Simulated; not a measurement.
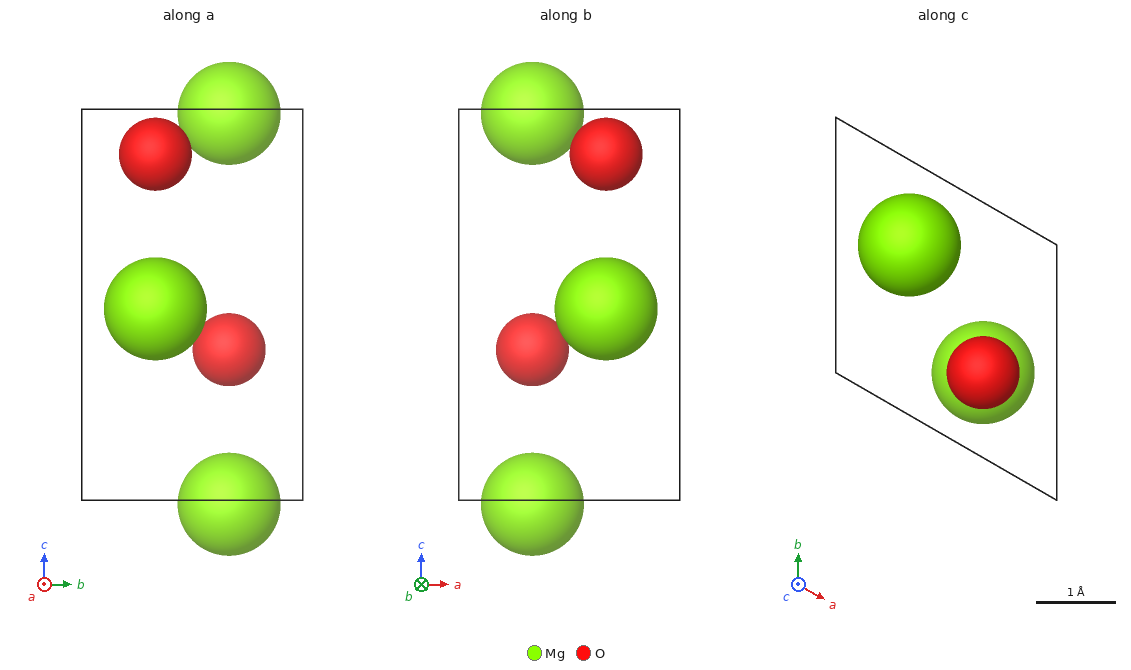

Structure drawing (spheres-only), viewed along the a axis, along the b axis and along the c axis. One conventional unit cell is framed, with atoms on its boundary repeated.

Lattice parameters: a = 3.255 Å, b = 3.255 Å, c = 4.984 Å, α = 90.00°, β = 90.00°, γ = 120.00°. Put a along x and b in the xy plane.

Turn the picture into a POSCAR file, with free fractional coordinates to two decimals.

Answer.
```
Mg O
1.0
     3.255    0.000    0.000
    -1.628    2.819    0.000
     0.000    0.000    4.984
Mg O
2 2
Direct
  0.3333 0.6667 0.99
  0.6667 0.3333 0.49
  0.3333 0.6667 0.39
  0.6667 0.3333 0.89
```

The initial geometry was a structure type filled with these elements by a generator (whether the compound takes this form wasn't checked). The cell was then strained or its atoms displaced on purpose. It was run through an electronic-structure code as a DFT input.

Timing: the run behind this (4 atoms in its input) took 56 s (wall time) on 2 threads of AMD EPYC 7R13 (Zen 3), with a peak memory of 1.1 GiB. The host was shared with other jobs. The program was a development build.
